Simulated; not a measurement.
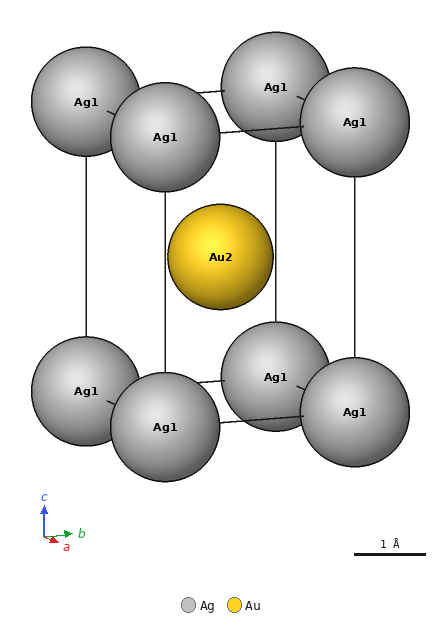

Fig. 1: The structure of run A (spheres-only view of the cell of the calculation, seen slightly off an axis; atoms are numbered from 1 in the order of the input). An atom can appear more than once, as a periodic image.

## Two runs on AgAu

System: AgAu (2 atoms in the cell).
Method of run A: Kohn-Sham DFT of a periodic cell, r2SCAN with D3(BJ)-ATM, built-in PAW, no spin polarisation.

The structure was built on a prototype by a generator; it need not be a known phase. Text and figures count atoms from 1; the logs count them from 0 in places.

### Input file, run A
```yaml
crystal:
  lattice:
    - [2.918, 0.0, 0.0]
    - [0.0, 2.918, 0.0]
    - [0.0, 0.0, 4.18952]
  atoms:
    - { symbol: Ag, position: [0.0, 0.0, 0.0] }
    - { symbol: Au, position: [0.5, 0.5, 0.5] }
hamiltonian:
  xc: r2scan
  pseudopotentials: { kind: paw }
  dispersion: d3bjatm
kpoints:
  mp_grid: { grid: [9, 9, 6] }
scf:
  occupations: { method: fermi_dirac, width: 0.05 }
output:
  forces: true
  stress: true
  eigenvalues: true
relax:
  f_tol: 0.01
  max_steps: 40
  cell: { stress_tol: 0.05 }
```

Command:
```bash
dft run input.yaml --threads 2 --pin off --max-ram 5632MiB --backend cpu --events-out ev --progress --plain --runs-dir out
```

Hardware: 2 threads of Intel Xeon (Sapphire Rapids), 16 GiB of memory available, shared host.

### Output, shortened to warnings, some set-up lines, iterations and results (run A)
```
Basis set: ecut = 500 eV, 919 PW (Γ), exchange–correlation on 96×96×128 points (64 copies of the dense FFT grid, shifted against one another)
Symmetry: 16 space group operations
k-points: 60 of 486
Initial density: superposition of atomic densities (neutral atoms: chi_scale 0, normalization atom), corrected by the library's trained network
[...]
SCF iter   1: F=—  HF=-20768.063816 eV  |F-HF|=—  |Δ(HF+E_count)|=         —  Δρ=1.37e-2  dr2=7.22e-2  dr2_τ=5.71e-3  ethr=1.77e-3  ⟨swp⟩=5.2  Hψ=5281  notcnv=0
SCF iter   2: F=—  HF=-20768.054269 eV  |F-HF|=—  |Δ(HF+E_count)|=   9.55e-3  Δρ=6.97e-3  dr2=1.41e-2  dr2_τ=5.07e-3  ethr=1.90e-4  ⟨swp⟩=2.1  Hψ=2736  notcnv=0  defer=4
SCF iter   3: F=—  HF=-20768.051509 eV  |F-HF|=—  |Δ(HF+E_count)|=   2.76e-3  Δρ=2.96e-3  dr2=1.59e-3  dr2_τ=2.20e-4  ethr=3.72e-5  ⟨swp⟩=2.0  Hψ=2246  notcnv=0  defer=4
SCF iter   4: F=—  HF=-20768.051493 eV  |F-HF|=—  |Δ(HF+E_count)|=   1.56e-5  Δρ=1.46e-3  dr2=6.92e-4  dr2_τ=4.96e-5  ethr=4.17e-6  ⟨swp⟩=2.0  Hψ=1993  notcnv=0  defer=4
SCF iter   5: F=—  HF=-20768.051384 eV  |F-HF|=—  |Δ(HF+E_count)|=   1.09e-4  Δρ=1.42e-4  dr2=4.55e-6  dr2_τ=6.35e-7  ethr=1.82e-6  ⟨swp⟩=2.1  Hψ=1864  notcnv=0  defer=4
[... 43 lines ...]
SCF iter   4: F=—  HF=-20768.071969 eV  |F-HF|=—  |Δ(HF+E_count)|=   2.53e-8  Δρ=3.94e-6  dr2=2.72e-9  dr2_τ=1.15e-9  ethr=3.08e-10  ⟨swp⟩=2.0  Hψ=1913  notcnv=0
SCF iter   5: F=—  HF=-20768.071969 eV  |F-HF|=—  |Δ(HF+E_count)|=   1.58e-9  Δρ=1.34e-6  dr2=1.58e-10  dr2_τ=1.31e-10  ethr=7.16e-12  ⟨swp⟩=2.0  Hψ=2035  notcnv=0
SCF iter   6: F=-20768.071969 eV  HF=-20768.071969 eV  |F-HF|=2.18e-11  |Δ(HF+E_count)|=  3.35e-10  Δρ=2.14e-7  dr2=1.41e-11  dr2_τ=5.20e-12  ethr=1.00e-12  ⟨swp⟩=4.0  …
SCF 6 converged in 6 iterations: F = -20768.071969 eV  dr2 = 1.41e-11
relax step   6: F+E_penalty+E_count = -20768.07196932 eV  Δ(F+E_penalty+E_count) = +6.228e-4 eV  max|allowed force component| = 3.254e-30 eV/Å  Δτ_max = 0.0000 Å  P = -0.010 …
basis re-selected at this cell: Δ(F+E_penalty+E_count) = +6.228e-4 eV, ΔP = -0.017 GPa vs the last step (what re-selecting the basis moved, of the pressure what is left beyond the Pulay correction that the steps carried, after the strain that the cell walked since its last selection, with what the …
SCF converged after 6 iterations
Free energy (F): -20768.071969 eV
Harris-Foulkes:  -20768.071969 eV  (|F-HF|=2.18e-11)
Internal energy: -20768.068057 eV  (E = F + TS)
E sigma→0 (E₀):  -20768.070013 eV
Entropy (-TS):   -0.003912 eV (-1.956 meV/atom)
Fermi energy:    18.763887 eV
--- Per-component energies (eV) ---
  E_band       = -486.835407
  E_kinetic    = 1133.827787
  E_local      = -3932.957126  (includes V_loc(G=0)·N_el)
  E_nonlocal   = 157.021087
  E_hartree    = 1744.111593
  E_xc         = -396.790931
  E_vxc        = -569.987110  (∫ρ·V_xc dr)
  E_paw        = -13653.704890  (= ΣΔE_a)
  E_vpaw       = -802.834755  (= ΣTr[D̂ρ^β])
  E_aug_tail   = 0.000747  (compensation charges beyond the density's cutoff)
  E_vtau       = 39.870930  (kinetic-family band-sum trace: ∫τ·v_τ [+ j·A + Jᵃ·Aᵃ] dr)
  E_ewald      = -5818.444288
  E_disp       = -0.446403  (pairwise vdW)
  E_core_change = -0.685634  (= ΣΔE_core)
  E_smearing   = -0.003912  (= −TS)
  E_closure    = 0.000000  (closes the sum)
  Σ components = -20768.071969   (vs F -20768.071969, Δ=0.00e0)
--- Forces (eV/Å), atoms counted from 1 ---
  atom   1  Ag     0.00000000     0.00000000     0.00000000
  atom   2  Au    -0.00000000    -0.00000000     0.00000000
  max |Σ_I F_I| component: 6.11e-30 eV/Å
--- Stress (GPa, compression-positive) ---
       -0.018071       0.000000       0.000000
        0.000000      -0.018071       0.000000
        0.000000       0.000000       0.006779
  P = ⅓ Tr σ = -0.0098 GPa (-0.098 kbar)
--- Relaxed structure (5 steps of the walk, 4 accepted, 1 SCFs on fresh bases) ---
  F+E_penalty+E_count = -20768.07196932 eV   max|allowed force component| = 3.254e-30 eV/Å   (the final SCF, on the basis selected at the relaxed cell)
  cell:  # Å, volume = 34.3627 Å³
    - [2.8699374941973916, 4.26796485139551e-34, 0.0]
    - [4.26796485139551e-34, 2.8699374941973916, 0.0]
    - [0.0, 0.0, 4.17198270697604]
  atoms:
    - { symbol: Ag, position: [1.0570586622884449e-35, -2.5781918592401097e-37, 0.0] }
[...]
```

The input of run B differs as follows (lines with − go, lines with + come):
```diff
-  dispersion: d3bjatm
+  dispersion: d3bj
```

What does this change do to the results?

The total energies belong to different models, so their difference says nothing on which is more stable or more accurate. The volume per atom goes from 17.18 to 17.01 Å³. The SCF takes 46 iterations over all geometry steps against 41.

### Output, shortened to warnings, some set-up lines, iterations and results (run B)
```
Warning: the engine holds no damping parameters fitted to this dispersion correction and functional, so the run takes those fitted to r2scan beside the three-body term, which d3bj leaves out (hamiltonian.dispersion, under Limitations)
Basis set: ecut = 500 eV, 919 PW (Γ), exchange–correlation on 96×96×128 points (64 copies of the dense FFT grid, shifted against one another)
Symmetry: 16 space group operations
k-points: 60 of 486
Initial density: superposition of atomic densities (neutral atoms: chi_scale 0, normalization atom), corrected by the library's trained network
[...]
SCF iter   1: F=—  HF=-20768.196127 eV  |F-HF|=—  |Δ(HF+E_count)|=         —  Δρ=1.37e-2  dr2=7.22e-2  dr2_τ=5.71e-3  ethr=1.77e-3  ⟨swp⟩=5.2  Hψ=5281  notcnv=0
SCF iter   2: F=—  HF=-20768.186580 eV  |F-HF|=—  |Δ(HF+E_count)|=   9.55e-3  Δρ=6.97e-3  dr2=1.41e-2  dr2_τ=5.07e-3  ethr=1.90e-4  ⟨swp⟩=2.1  Hψ=2736  notcnv=0  defer=4
SCF iter   3: F=—  HF=-20768.183820 eV  |F-HF|=—  |Δ(HF+E_count)|=   2.76e-3  Δρ=2.96e-3  dr2=1.59e-3  dr2_τ=2.20e-4  ethr=3.72e-5  ⟨swp⟩=2.0  Hψ=2246  notcnv=0  defer=4
SCF iter   4: F=—  HF=-20768.183804 eV  |F-HF|=—  |Δ(HF+E_count)|=   1.56e-5  Δρ=1.46e-3  dr2=6.92e-4  dr2_τ=4.96e-5  ethr=4.17e-6  ⟨swp⟩=2.0  Hψ=1993  notcnv=0  defer=4
SCF iter   5: F=—  HF=-20768.183695 eV  |F-HF|=—  |Δ(HF+E_count)|=   1.09e-4  Δρ=1.42e-4  dr2=4.55e-6  dr2_τ=6.35e-7  ethr=1.82e-6  ⟨swp⟩=2.1  Hψ=1864  notcnv=0  defer=4
[... 50 lines ...]
SCF iter   5: F=—  HF=-20768.216060 eV  |F-HF|=—  |Δ(HF+E_count)|=   1.65e-9  Δρ=1.27e-6  dr2=4.24e-10  dr2_τ=1.16e-10  ethr=3.14e-12  ⟨swp⟩=2.0  Hψ=2112  notcnv=0
SCF iter   6: F=—  HF=-20768.216060 eV  |F-HF|=—  |Δ(HF+E_count)|=  9.46e-11  Δρ=4.45e-7  dr2=5.21e-11  dr2_τ=9.43e-12  ethr=1.12e-12  ⟨swp⟩=2.0  Hψ=1969  notcnv=0
SCF iter   7: F=-20768.216060 eV  HF=-20768.216060 eV  |F-HF|=3.64e-12  |Δ(HF+E_count)|=  1.82e-11  Δρ=1.08e-7  dr2=2.44e-12  dr2_τ=4.28e-13  ethr=1.00e-12  ⟨swp⟩=5.0  …
SCF 7 converged in 7 iterations: F = -20768.216060 eV  dr2 = 2.44e-12
relax step   7: F+E_penalty+E_count = -20768.21605978 eV  Δ(F+E_penalty+E_count) = +7.684e-4 eV  max|allowed force component| = 1.284e-28 eV/Å  Δτ_max = 0.0000 Å  P = -0.021 …
basis re-selected at this cell: Δ(F+E_penalty+E_count) = +7.684e-4 eV, ΔP = -0.022 GPa vs the last step (what re-selecting the basis moved, of the pressure what is left beyond the Pulay correction that the steps carried, after the strain that the cell walked since its last selection, with what the …
SCF converged after 7 iterations
Free energy (F): -20768.216060 eV
Harris-Foulkes:  -20768.216060 eV  (|F-HF|=3.64e-12)
Internal energy: -20768.212128 eV  (E = F + TS)
E sigma→0 (E₀):  -20768.214094 eV
Entropy (-TS):   -0.003932 eV (-1.966 meV/atom)
Fermi energy:    19.013705 eV
--- Per-component energies (eV) ---
  E_band       = -478.825376
  E_kinetic    = 1134.173036
  E_local      = -3902.854277  (includes V_loc(G=0)·N_el)
  E_nonlocal   = 156.956972
  E_hartree    = 1733.029111
  E_xc         = -396.986126
  E_vxc        = -570.267962  (∫ρ·V_xc dr)
  E_paw        = -13653.671586  (= ΣΔE_a)
  E_vpaw       = -802.770634  (= ΣTr[D̂ρ^β])
  E_aug_tail   = 0.000774  (compensation charges beyond the density's cutoff)
  E_vtau       = 39.878509  (kinetic-family band-sum trace: ∫τ·v_τ [+ j·A + Jᵃ·Aᵃ] dr)
  E_ewald      = -5837.579412
  E_disp       = -0.594985  (pairwise vdW)
  E_core_change = -0.685634  (= ΣΔE_core)
  E_smearing   = -0.003932  (= −TS)
  E_closure    = 0.000000  (closes the sum)
  Σ components = -20768.216060   (vs F -20768.216060, Δ=0.00e0)
--- Forces (eV/Å), atoms counted from 1 ---
  atom   1  Ag     0.00000000     0.00000000    -0.00000000
  atom   2  Au    -0.00000000     0.00000000     0.00000000
  max |Σ_I F_I| component: 2.23e-28 eV/Å
--- Stress (GPa, compression-positive) ---
       -0.024825      -0.000000      -0.000000
       -0.000000      -0.024825      -0.000000
       -0.000000      -0.000000      -0.013046
  P = ⅓ Tr σ = -0.0209 GPa (-0.209 kbar)
--- Relaxed structure (6 steps of the walk, 5 accepted, 1 SCFs on fresh bases) ---
  F+E_penalty+E_count = -20768.21605978 eV   max|allowed force component| = 1.284e-28 eV/Å   (the final SCF, on the basis selected at the relaxed cell)
  cell:  # Å, volume = 34.0259 Å³
    - [2.860780080982405, -5.948476011632492e-34, 0.0]
    - [-5.948476011632492e-34, 2.860780080982405, 0.0]
    - [0.0, 0.0, 4.157583952247351]
  atoms:
    - { symbol: Ag, position: [0.0, 0.0, 0.0] }
    - { symbol: Au, position: [0.49999999999999994, 0.49999999999999994, 0.5] }
```

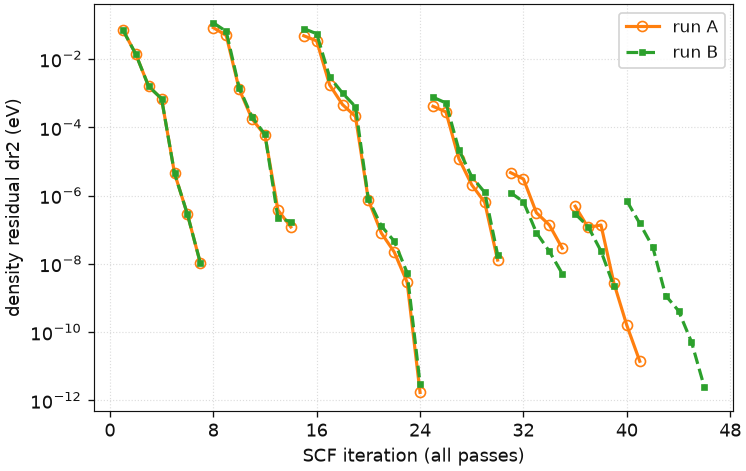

Fig. 2: Convergence of the two runs: density residual dr2 against the SCF iteration. A break in a curve parts two SCF passes. Run A takes 41 iterations in all, and run B takes 46.

### The two runs side by side

| quantity | run A | run B |
| --- | --- | --- |
| outcome | converged | converged |
| free energy per atom (eV) | −10384.0360 | −10384.1080 |
| energy per atom, smearing taken to zero (eV) | −10384.0350 | −10384.1070 |
| gap on the mesh (eV) | 0.00 | 0.00 |
| pressure (GPa) | −0.01 | −0.02 |
| volume per atom (Å³) | 17.18 | 17.01 |
| largest force (eV/Å) | 0.000 | 0.000 |
| SCF iterations | 41 | 46 |
| irreducible k-points | 60 | 60 |
| wall time (shared host) | 13 s | 14 s |

For both runs: Spin–orbit coupling is left out, which matters for Au. For run B: Warnings: the dispersion correction has no parameters fitted for this combination and takes those fitted for r2SCAN with other terms.
